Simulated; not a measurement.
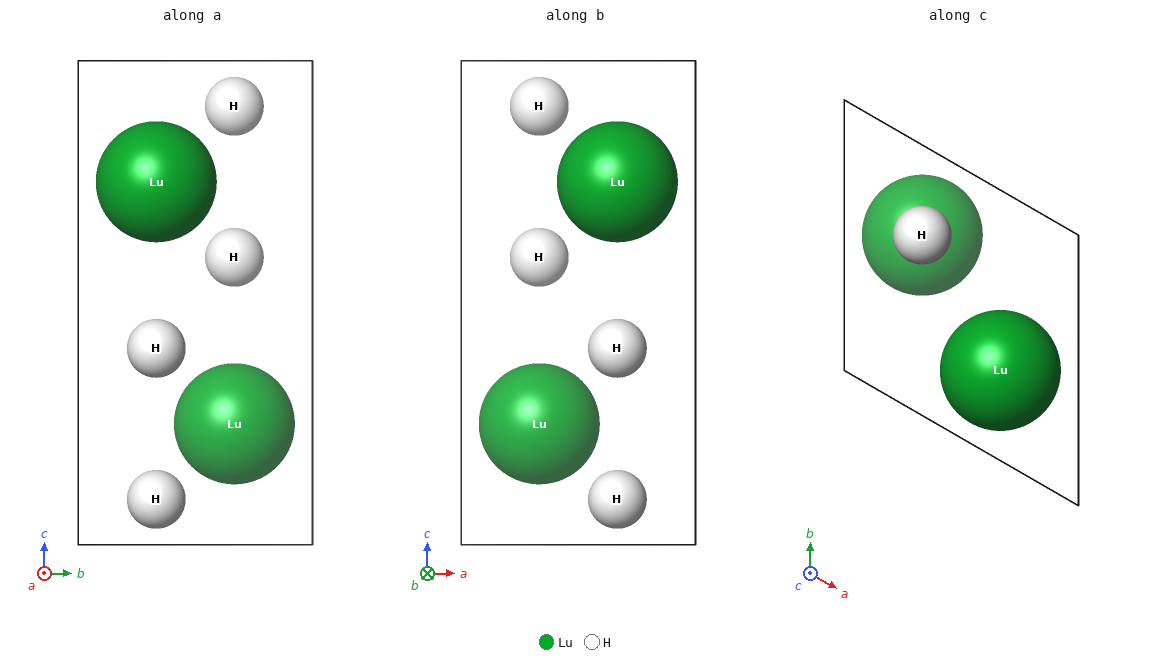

This spheres-only model is shown along the a axis, along the b axis and along the c axis. Thin lines show the conventional unit cell, with boundary atoms drawn in all their periodic places.

Lattice parameters: a = 3.463 Å, b = 3.463 Å, c = 6.196 Å, α = 90.00°, β = 90.00°, γ = 120.00°. Put a along x and b in the xy plane.

**Write down what is shown as a POSCAR file, with free fractional coordinates to two decimals.**

```
Lu H
1.0
     3.463    0.000    0.000
    -1.731    2.999    0.000
     0.000    0.000    6.196
Lu H
2 4
Direct
  0.3333 0.6667 0.25
  0.6667 0.3333 0.75
  0.3333 0.6667 0.59
  0.6667 0.3333 0.09
  0.3333 0.6667 0.91
  0.6667 0.3333 0.41
```

It goes back to a structure type filled with these elements by a generator (whether the compound takes this form wasn't checked). It was relaxed with the program, DFT PBE, scalar-relativistic, plane waves, PAW.

Timing: the PBE cell relaxation behind this (6 atoms in its input) took 36 s of wall time on one thread of Intel Xeon at 2.8 GHz (Skylake/Cascade Lake), with a peak memory of 0.5 GiB. The host was shared, and the program was a development build.
